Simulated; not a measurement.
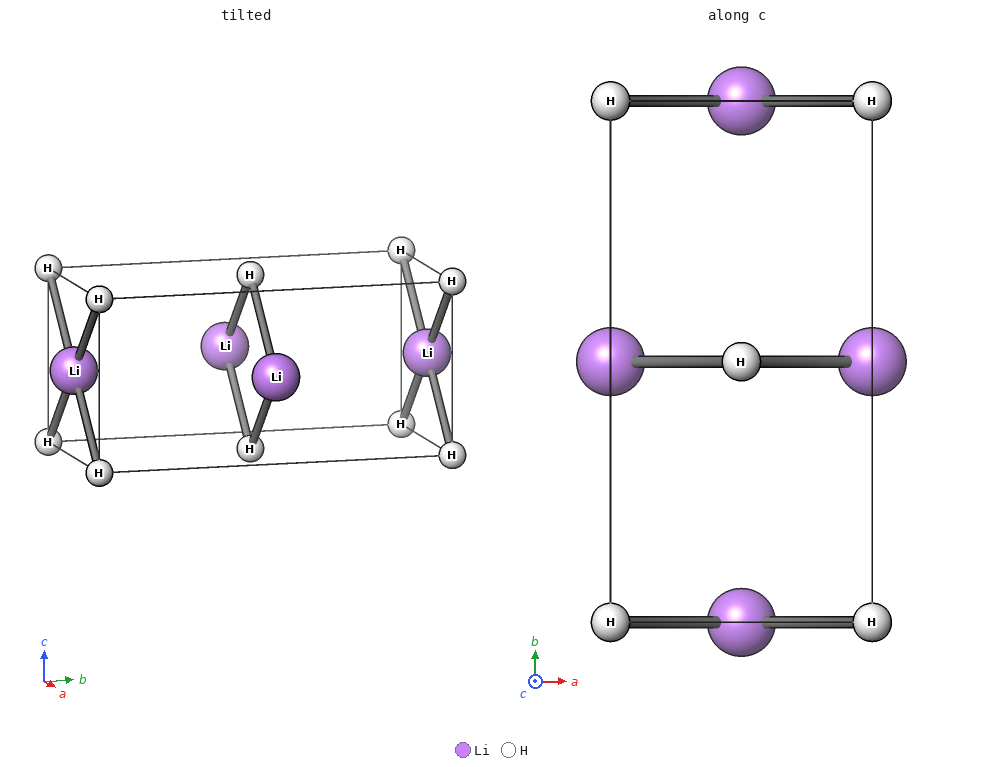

Crystal structure, ball-and-stick style, seen slightly off an axis and along the c axis. The wireframe shows the conventional unit cell. Cell: a = 2.76 Å, b = 5.49 Å, c = 2.64 Å, α = 90.00°, β = 90.00°, γ = 90.00°.

Origin of the cell: a structure type filled with these elements by a generator (whether the compound takes this form wasn't checked). Earlier steps of the study may have refined or changed the cell and positions. It was the input of a calculation with the program.

Summary of the structure:

It has the composition LiH. Space group: Cmmm (No. 65). Lattice: base-centred orthorhombic. In the cell are 2 Li, 2 H, which makes 2 formula units. Li is coordinated by four H in a square planar arrangement at about 1.9 Å. Each H atom is coordinated by four Li in a square planar arrangement at about 1.9 Å. The bonds build LiH layers parallel to (010).

Method used: DFT PBE, scalar-relativistic, plane waves, PAW. It ran with a kinetic-energy cutoff of 420 eV, k-points about 0.18 Å⁻¹ apart, Gaussian smearing of 0.01 eV, no spin polarisation.

What does the calculation say: metal or gapped?

A semiconductor at this level, with a gap of 0.07 eV, indirect.

How charged are the atoms, by the Bader scheme?

Li +0.86 e; H -0.86 e.

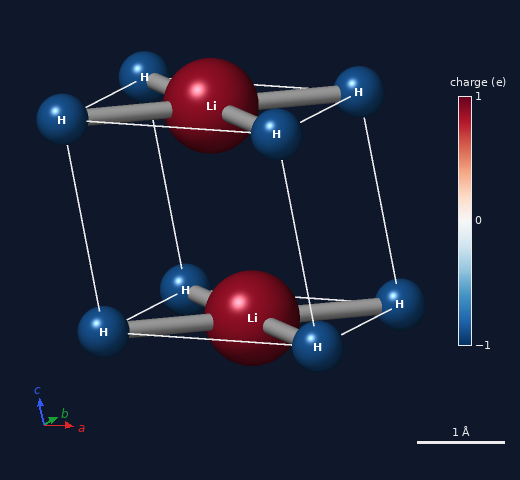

The atoms coloured by those charges. The run's cell of 2 atoms is drawn in a reduced setting, so axes and origin can differ from the first picture.

Are forces and stress small enough to call this relaxed?

Yes. All forces vanish to within 0.01 eV/Å. The pressure is 0.0 GPa, close to zero.

Cost: the PBE single point behind this (2 atoms in its input) took 11 s of wall time on one thread of Intel Xeon 6975P-C (Granite Rapids), with a peak memory of 0.38 GiB. Command: `dft run input.yaml --threads 1 --pin off --max-ram 2048MiB --backend cpu --events-out ev --progress --plain --runs-dir out`. The host was shared with other jobs. The program was a development build.
